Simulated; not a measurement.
**Ti3B4: a changed input and its effect**

System: Ti3B4 (7 atoms in the cell).
Method of run A: DFT PBE, scalar-relativistic, plane waves, PAW, no spin polarisation.

The structure was made by a generator, so it may or may not be a known phase. Text and figures count atoms from 1; the logs count them from 0 in places.

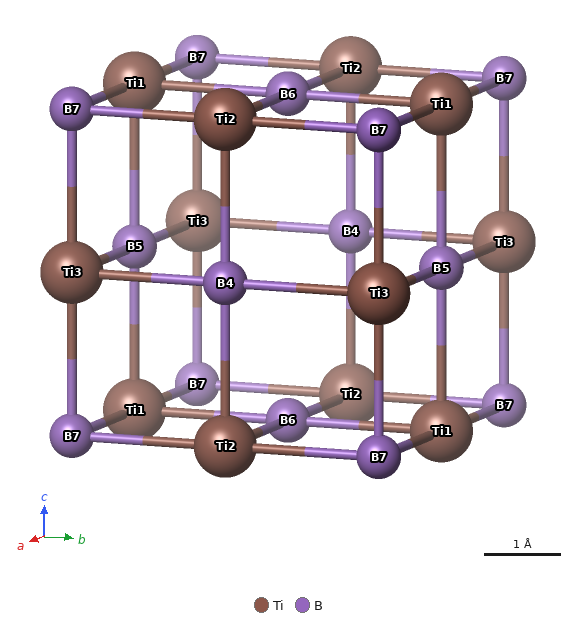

Figure 1. The structure as given in the input (ball-and-stick view of the cell of the calculation, seen slightly off an axis; atoms are numbered from 1 in the order of the input). An atom can appear more than once, as a periodic image.

## Input file, run A
```yaml
crystal:
  lattice:
    - [4.36831344, 0.0, 0.0]
    - [0.0, 4.36831344, 0.0]
    - [0.0, 0.0, 4.36831344]
  atoms:
    - { symbol: Ti, position: [0.5, 0.0, 0.0] }
    - { symbol: Ti, position: [0.0, 0.5, 0.0] }
    - { symbol: Ti, position: [0.0, 0.0, 0.5] }
    - { symbol: B, position: [0.0, 0.5, 0.5] }
    - { symbol: B, position: [0.5, 0.0, 0.5] }
    - { symbol: B, position: [0.5, 0.5, 0.0] }
    - { symbol: B, position: [0.0, 0.0, 0.0] }
basis:
  ecutwfc: 420
kpoints:
  mp_grid: { grid: [4, 4, 4] }
hamiltonian:
  xc: pbe
scf:
  occupations: { method: gaussian, width: 0.1 }
  lower_state_search: "off"
output:
  forces: true
  stress: true
  eigenvalues: true
```

Command:
```bash
dft run input.yaml --threads 1 --pin off --max-ram 2560MiB --backend cpu --events-out ev --progress --plain --runs-dir out
```

Hardware: 1 thread of Intel Xeon @ 2.50GHz (Skylake/Cascade Lake), 189 GiB of memory available, shared host.

## Output, shortened to warnings, some set-up lines, iterations and results (run A)
```
Basis set: ecut = 420 eV, 1647 PW (Γ), exchange–correlation on 60×60×60 points (8 copies of the dense FFT grid, shifted against one another)
Symmetry: 48 space group operations
k-points: 10 of 64
Initial density: superposition of atomic densities (neutral atoms: chi_scale 0, normalization atom), corrected by the library's trained network
[...]
SCF iter   1: F=—  HF=-8119.127823 eV  |F-HF|=—  |Δ(HF+E_count)|=         —  Δρ=7.16e-3  dr2=6.87e-2  ethr=1.77e-3  ⟨swp⟩=4.0  Hψ=1225  notcnv=0
SCF iter   2: F=—  HF=-8119.118119 eV  |F-HF|=—  |Δ(HF+E_count)|=   9.70e-3  Δρ=3.87e-3  dr2=1.89e-2  ethr=1.43e-4  ⟨swp⟩=1.2  Hψ=392  notcnv=0
SCF iter   3: F=—  HF=-8119.115002 eV  |F-HF|=—  |Δ(HF+E_count)|=   3.12e-3  Δρ=6.68e-4  dr2=4.24e-4  ethr=3.93e-5  ⟨swp⟩=2.0  Hψ=404  notcnv=0
SCF iter   4: F=—  HF=-8119.114992 eV  |F-HF|=—  |Δ(HF+E_count)|=   9.57e-6  Δρ=2.39e-4  dr2=8.35e-5  ethr=8.83e-7  ⟨swp⟩=2.0  Hψ=422  notcnv=0
SCF iter   5: F=—  HF=-8119.115022 eV  |F-HF|=—  |Δ(HF+E_count)|=   2.97e-5  Δρ=8.86e-5  dr2=1.36e-5  ethr=1.74e-7  ⟨swp⟩=2.1  Hψ=412  notcnv=0
SCF iter   6: F=—  HF=-8119.115028 eV  |F-HF|=—  |Δ(HF+E_count)|=   5.78e-6  Δρ=2.96e-5  dr2=1.18e-6  ethr=2.83e-8  ⟨swp⟩=2.0  Hψ=390  notcnv=0
SCF iter   7: F=-8119.115028 eV  HF=-8119.115028 eV  |F-HF|=2.58e-8  |Δ(HF+E_count)|=   8.60e-7  Δρ=6.51e-6  dr2=2.77e-8  ethr=2.08e-10  ⟨swp⟩=6.4  Hψ=1252  notcnv=0
SCF 1 converged in 7 iterations: F = -8119.115028 eV  dr2 = 2.77e-8
SCF converged after 7 iterations
Free energy (F): -8119.115028 eV
Harris-Foulkes:  -8119.115028 eV  (|F-HF|=2.58e-8)
Internal energy: -8119.088192 eV  (E = F + TS)
E sigma→0 (E₀):  -8119.101610 eV
Entropy (-TS):   -0.026836 eV (-3.834 meV/atom)
Fermi energy:    10.400220 eV
--- Per-component energies (eV) ---
  E_band       = -477.695464
  E_kinetic    = 1004.258043
  E_local      = -3107.026308  (includes V_loc(G=0)·N_el)
  E_nonlocal   = 75.640004
  E_hartree    = 1295.151798
  E_xc         = -420.086285
  E_vxc        = -517.432656  (∫ρ·V_xc dr)
  E_paw        = -3457.284181  (= ΣΔE_a)
  E_vpaw       = -523.440866  (= ΣTr[D̂ρ^β])
  E_aug_tail   = 0.000333  (compensation charges beyond the density's cutoff)
  E_ewald      = -3509.741597
  E_smearing   = -0.026836  (= −TS)
  E_closure    = -0.000000  (closes the sum)
  Σ components = -8119.115028   (vs F -8119.115028, Δ=0.00e0)
--- Forces (eV/Å), atoms counted from 1 ---
  atom   1  Ti     0.00000000    -0.00000000    -0.00000000
  atom   2  Ti     0.00000000     0.00000000     0.00000000
  atom   3  Ti     0.00000000     0.00000000     0.00000000
  atom   4  B      0.00000000    -0.00000000    -0.00000000
  atom   5  B     -0.00000000    -0.00000000     0.00000000
  atom   6  B      0.00000000     0.00000000     0.00000000
  atom   7  B      0.00000000     0.00000000     0.00000000
  max |Σ_I F_I| component: 5.93e-29 eV/Å
--- Stress (GPa, compression-positive) ---
       14.656847      -0.000000       0.000000
        0.000000      14.656847      -0.000000
        0.000000       0.000000      14.656847
  P = ⅓ Tr σ = 14.6568 GPa (146.568 kbar)
```

The input of run B differs as follows (lines with − go, lines with + come):
```diff
-    - [4.36831344, 0.0, 0.0]
-    - [0.0, 4.36831344, 0.0]
-    - [0.0, 0.0, 4.36831344]
+    - [4.5005498687, 0.0, 0.0]
+    - [0.0, 4.5005498687, 0.0]
+    - [0.0, 0.0, 4.5005498687]
-    - { symbol: Ti, position: [0.5, 0.0, 0.0] }
-    - { symbol: Ti, position: [0.0, 0.5, 0.0] }
-    - { symbol: Ti, position: [0.0, 0.0, 0.5] }
+    - { symbol: Ti, position: [0.5, 0.0, 0.0], spin: 1.0 }
+    - { symbol: Ti, position: [0.0, 0.5, 0.0], spin: 1.0 }
+    - { symbol: Ti, position: [0.0, 0.0, 0.5], spin: 1.0 }
+  populations: true
+magnetization:
+  spin_polarized: true
```

Predict how the results change.

With the same functional and potentials, run B lies 48.6 meV per atom lower. The pressure goes from 14.66 to 0.30 GPa. The volume per atom goes from 11.91 to 13.02 Å³. With spin allowed, the absolute moment of the cell comes to 0.00 μB. The SCF takes 17 iterations against 7. The plane waves at Γ go from 1647 to 1791. On the same kind of shared host run B took about 4 times as long. The two runs start from different initial densities, which also moves the count.

## Output, shortened to warnings, some set-up lines, iterations and results (run B)
```
WARN: the starting moments were not kept: the SCF closed with an absolute magnetisation of 1.1e-5 μB, where they sum to 3 μB in size (3 sites). That is at most 0.1 of that sum. Measured as dr2_m measures the in/out step, that magnetisation stands 6.7e-12 eV from none, at or under the dr2_threshold of 1.0e-7 eV: it is no larger than a step whose dr2_m would equal this threshold. The system may …
Basis set: ecut = 420 eV, 1791 PW (Γ), exchange–correlation on 64×64×64 points (8 copies of the dense FFT grid, shifted against one another)
Symmetry: 48 space group operations
k-points: 10 of 64
Initial density: superposition of atomic densities (chi_scale 0.1, normalization cell)
[...]
SCF iter   1: F=—  HF=-8121.669804 eV  |F-HF|=—  |Δ(HF+E_count)|=         —  Δρ=7.57e-2 (↑7.57e-2 ↓3.49e-2)  dr2=1.09e1  dr2_m=1.22e0  M=1.401 μB ∫|m|=1.403 μB  β_m=0.30  …
SCF iter   2: F=—  HF=-8120.054240 eV  |F-HF|=—  |Δ(HF+E_count)|=    1.62e0  Δρ=4.36e-2 (↑4.36e-2 ↓2.69e-2)  dr2=3.40e0  dr2_m=6.02e-1  M=1.264 μB ∫|m|=1.271 μB  β_m=0.30  …
SCF iter   3: F=—  HF=-8119.514458 eV  |F-HF|=—  |Δ(HF+E_count)|=   5.40e-1  Δρ=2.66e-2 (↑2.03e-2 ↓2.66e-2)  dr2=7.84e-1  dr2_m=3.58e-1  M=0.944 μB ∫|m|=0.959 μB  β_m=0.30  …
SCF iter   4: F=—  HF=-8119.377234 eV  |F-HF|=—  |Δ(HF+E_count)|=   1.37e-1  Δρ=2.07e-2 (↑2.07e-2 ↓1.48e-2)  dr2=1.07e-1  dr2_m=2.50e-1  M=0.685 μB ∫|m|=0.708 μB  β_m=0.30  …
SCF iter   5: F=—  HF=-8119.394584 eV  |F-HF|=—  |Δ(HF+E_count)|=   1.73e-2  Δρ=1.43e-2 (↑1.43e-2 ↓1.28e-2)  dr2=4.89e-2  dr2_m=1.46e-1  M=0.598 μB ∫|m|=0.619 μB  β_m=0.30  …
[... 8 lines ...]
SCF iter  14: F=—  HF=-8119.455500 eV  |F-HF|=—  |Δ(HF+E_count)|=   6.48e-6  Δρ=2.04e-5 (↑2.04e-5 ↓1.83e-5)  dr2=6.04e-7  dr2_m=2.24e-7  M=0.001 μB ∫|m|=0.002 μB  β_m=0.98  …
SCF iter  15: F=-8119.455501 eV  HF=-8119.455501 eV  |F-HF|=1.84e-8  |Δ(HF+E_count)|=   4.39e-7  Δρ=4.77e-6 (↑4.77e-6 ↓2.60e-6)  dr2=3.34e-8  dr2_m=7.32e-9  M=-0.000 μB …
SCF iter  16: F=-8119.455501 eV  HF=-8119.455501 eV  |F-HF|=2.34e-10  |Δ(HF+E_count)|=   1.48e-8  Δρ=9.27e-7 (↑5.58e-7 ↓9.27e-7)  dr2=1.24e-9  dr2_m=3.20e-10  M=-0.000 μB …
SCF iter  17: F=-8119.455501 eV  HF=-8119.455501 eV  |F-HF|=2.00e-11  |Δ(HF+E_count)|=   1.07e-9  Δρ=1.43e-7 (↑1.33e-7 ↓1.43e-7)  dr2=4.24e-11  dr2_m=1.30e-11  M=0.000 μB …
SCF 1 converged in 17 iterations: F = -8119.455501 eV  dr2 = 4.24e-11
SCF converged after 17 iterations
Magnetization: 0.0000 μB (24.0000 up, 24.0000 down)
Absolute magnetization: 0.0000 μB (∫|ρ↑−ρ↓|, with the PAW one-centre terms)
Spin contamination: 0.0000 ħ² per cell (⟨S²⟩ above its minimum at these occupations)
Per-site moments (μB) at R_I (Å): [(-1.6182966242812481e-7, 0.9282384104193752), (-1.6182966231871018e-7, 0.9282384104193752), (-1.618296624650661e-7, 0.9282384104193752), (5.18267881662177e-7, 0.9282384104193752), (5.18267881316918e-7, 0.9282384104193752), (5.182678815967209e-7, …
Free energy (F): -8119.455501 eV
Harris-Foulkes:  -8119.455501 eV  (|F-HF|=2.00e-11)
Internal energy: -8119.425254 eV  (E = F + TS)
E sigma→0 (E₀):  -8119.440377 eV
Entropy (-TS):   -0.030247 eV (-4.321 meV/atom)
Fermi energy:    9.267450 eV
--- Per-component energies (eV) ---
  E_band       = -537.059520
  E_kinetic    = 989.761307
  E_local      = -3242.752167  (includes V_loc(G=0)·N_el)
  E_nonlocal   = 74.313410
  E_hartree    = 1336.930320
  E_xc         = -415.493207
  E_vxc        = -511.281541  (∫ρ·V_xc dr)
  E_paw        = -3455.567941  (= ΣΔE_a)
  E_vpaw       = -520.961836  (= ΣTr[D̂ρ^β])
  E_aug_tail   = 0.000400  (compensation charges beyond the density's cutoff)
  E_ewald      = -3406.617377
  E_smearing   = -0.030247  (= −TS)
  E_closure    = 0.000000  (closes the sum)
  Σ components = -8119.455501   (vs F -8119.455501, Δ=0.00e0)
--- Forces (eV/Å), atoms counted from 1 ---
  atom   1  Ti     0.00000000    -0.00000000     0.00000000
  atom   2  Ti     0.00000000     0.00000000     0.00000000
  atom   3  Ti     0.00000000     0.00000000     0.00000000
  atom   4  B      0.00000000     0.00000000     0.00000000
  atom   5  B      0.00000000    -0.00000000    -0.00000000
  atom   6  B      0.00000000    -0.00000000    -0.00000000
  atom   7  B     -0.00000000    -0.00000000     0.00000000
  max |Σ_I F_I| component: 6.08e-29 eV/Å
--- Stress (GPa, compression-positive) ---
        0.304342       0.000000       0.000000
        0.000000       0.304342      -0.000000
        0.000000       0.000000       0.304342
  P = ⅓ Tr σ = 0.3043 GPa (3.043 kbar)
--- Löwdin populations: 7 sites ---
  site symbol       q [e]    m [muB]
     0     Ti     11.2144    -0.0000
     1     Ti     11.2144    -0.0000
     2     Ti     11.2144    -0.0000
     3      B      3.4777     0.0000
     4      B      3.4777     0.0000
     5      B      3.4777     0.0000
     6      B      3.7795     0.0000
  spilling = 0.003004 (of n_electrons = 48.000000)
```

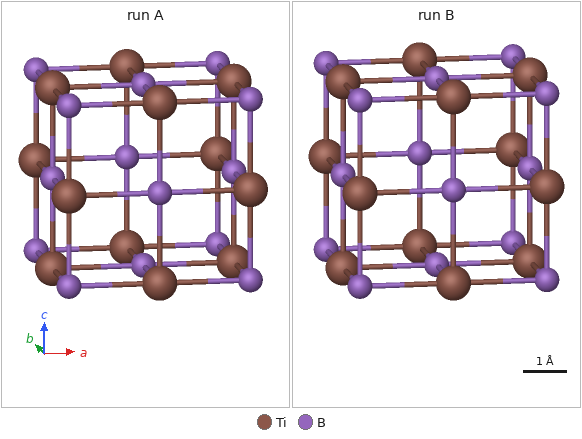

Figure 2. The two input geometries at one scale (ball-and-stick view of the cell of the calculation, seen slightly off an axis). No atom moves by more than 0.005 Å relative to the cell. The volume changes by +9.4 %, with a = b = c 4.368 → 4.501 Å (+3.0 %). Among the contacts that change: B–Ti 2.184 → 2.250 Å.

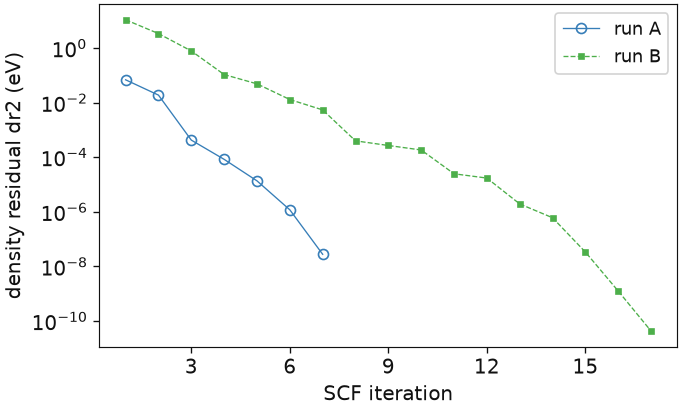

Figure 3. Convergence of the two runs: density residual dr2 against the SCF iteration. Run A takes 7 iterations in all, and run B takes 17.

## The two runs side by side

| quantity | run A | run B |
| --- | --- | --- |
| outcome | converged | converged |
| free energy per atom (eV) | −1159.8736 | −1159.9222 |
| energy per atom, smearing taken to zero (eV) | −1159.8717 | −1159.9201 |
| gap on the mesh (eV) | 0.00 | 0.00 |
| pressure (GPa) | 14.66 | 0.30 |
| volume per atom (Å³) | 11.91 | 13.02 |
| largest force (eV/Å) | 0.000 | 0.000 |
| SCF iterations | 7 | 17 |
| irreducible k-points | 10 | 10 |
| plane waves at Γ | 1647 | 1791 |
| net moment of the cell (μB) | – | 0.00 |
| absolute moment of the cell (μB) | – | 0.00 |
| wall time (shared host) | 3.9 s | 16 s |

For run A: The cell is under a pressure of 14.7 GPa at this level, so it is not at its volume of zero pressure. For run B: Warnings: starting moments were lost or changed.
